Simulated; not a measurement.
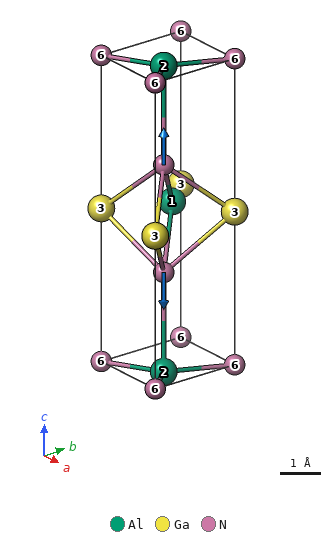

A relaxation of a crystal of Al2GaN3 (a generated structure, set up in P-6m2) (coarse preliminary run). The starting structure is drawn; blue arrows show the displacements (the part carried along by the change of the cell is left out), magnified 10 times.

A ball-and-stick model of the cell of the calculation, seen slightly off an axis.

Level of theory: DFT PBE, scalar-relativistic, plane waves, PAW. Set-up: plane-wave cutoff 420 eV; k-point mesh 6 × 6 × 2; occupations gaussian; smearing width 0.1 eV; collinear spin; cell and atoms relaxed; force threshold 0.04 eV/Å; at most 70 steps.

> Which element moves most?

Nitrogen: up to 0.099 Å, against 0.000 Å for aluminium.

> What happened in the run?

The largest moves relative to the cell, 0.099 Å, are those of N atoms. Al and Ga stay in place. Cell: a = b 3.421 → 3.760 Å (+9.9 %), c 8.010 → 6.374 Å (−20.4 %). Volume −3.9 %. Near-neighbour distances that change, for instance: Al–N 2.599 → 1.968 Å, Al–N 1.975 → 2.171 Å, Al–Ga 1.975 → 2.171 Å, Al–N 2.425 → 2.489 Å. The space group stays P-6m2 (No. 187). The energy falls by 417 meV per atom in 7 accepted moves (10 points after the start). Largest force component: 1.4 eV/Å at the start, 0.018 eV/Å at the end. The pressure goes from 9.24 to 0.07 GPa. The line search rejected the trial step at point 5 of the run, counted from 0. The SCF was repeated twice at an unchanged geometry on a basis and grid sized afresh for the cell, which shifted the energy by 7.6 meV per atom at most. Cost: 91 s on 1 thread of Arm Neoverse V2 (shared host), peak memory 0.34 GiB.

Limits of the set-up: the k-point mesh is coarse for a cell with partly filled bands.
